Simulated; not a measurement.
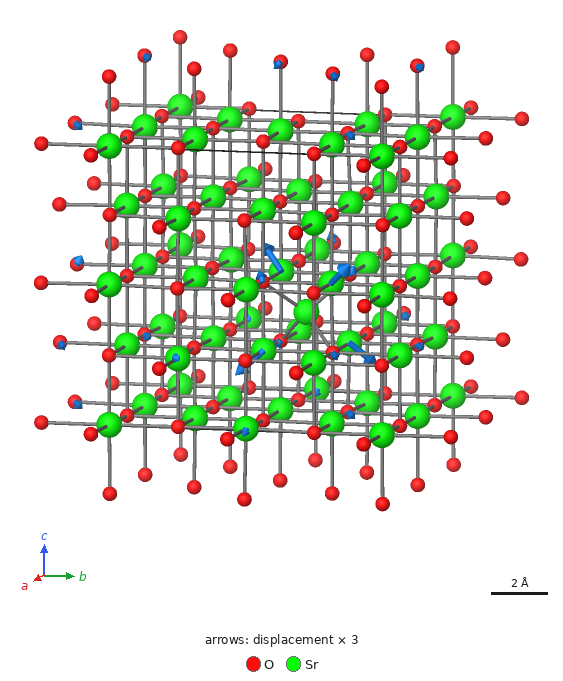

A relaxation of a defect cell of composition O32Sr33. The starting structure is drawn; blue arrows show the displacements, 3 times their true length.

Style: ball-and-stick. Shown: the cell of the calculation (origin shifted), slightly off an axis.

These are results of an electronic-structure code, DFT, PBEsol, PAW, plane waves, not measurements. Settings: plane-wave cutoff 420 eV; k-point mesh 1 × 1 × 1; mesh shifted by (0.25, 0.25, 0.25); no spin polarisation; atoms relaxed in a fixed cell; force threshold 0.03 eV/Å; at most 80 steps.

**Atoms of which element are displaced furthest, and by how much?**

Strontium: up to 0.51 Å, against 0.16 Å for oxygen.

**What did the optimiser do to the structure, and how much energy did it gain?**

Over 7 accepted moves (8 points after the start) the energy falls by 7.984 eV per cell of the calculation. The largest force component goes from 6.5 to 0.015 eV/Å. The line search rejected the trial step at point 5 of the run, counted from 0. The largest move is that of a Sr atom, 0.51 Å roughly along [−1 −1 1]. Largest moves by element: Sr 0.51 Å, O 0.16 Å. The cell doesn't change. Among the contacts that change: Sr–Sr 3.591 → 4.460 Å, Sr–Sr 2.193 → 2.696 Å, Sr–Sr 2.218 → 2.700 Å, O–Sr 2.509 → 2.956 Å. Among the angles between lasting bonds that change: O–Sr–O 87.9° → 102.9°, O–Sr–O 179.1° → 164.9°, O–Sr–O 179.3° → 165.9°.

Cost: a run of the PBEsol relaxation behind this (65 atoms in its input) needed 5.6 s of wall time on one NVIDIA GB200 GPU, with 8 threads of Arm Neoverse V2. Command: `dft run in.yaml --threads 8 --pin off --max-ram 118750MiB --runs-dir r --events-out ev --progress --plain --backend cuda --devices 0, --max-vram 170GiB`. The host was shared with other jobs. The program was a development build.
